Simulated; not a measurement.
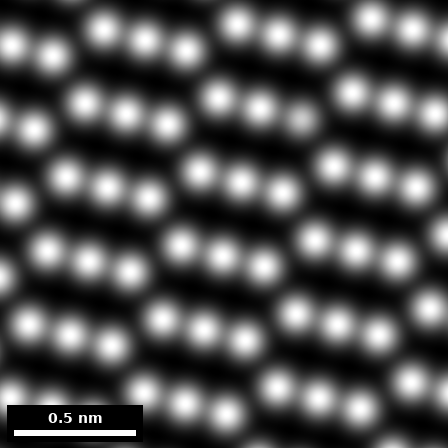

Z-contrast image of Yb (P6/mmm, No. 191) along [101]. The image is simulated as a sum over atoms of Z^1.6, blurred by a 1.18 Å probe (no channelling). The display is stretched by a gamma of 0.8; percentages refer to the linear signal.

The sample is 4 repeats (28.3 Å) thick. One point defect was put into the perfect crystal, without relaxing the atoms around it. Brightness is counted from the darkest point of the image. Host structure: the input geometry of a calculation; the starting structure was generated, so it need not be a known form of this composition.

Where is the defect (in Å from the left and the top edge), and what does its contrast suggest?

At about 12 Å from the left and 5 Å from the top. The column is dimmer, which points to a vacancy or a lighter atom. The column holds 4 atoms (Yb) through the sample, and one Yb atom is missing, so its peak drops to about 75 % of that of its equals.

Timing: the run behind this (3 atoms in its input) took 10 s (wall time) on 2 threads of Arm Neoverse V1. The host was shared, so the time is rough. The program was a development build.
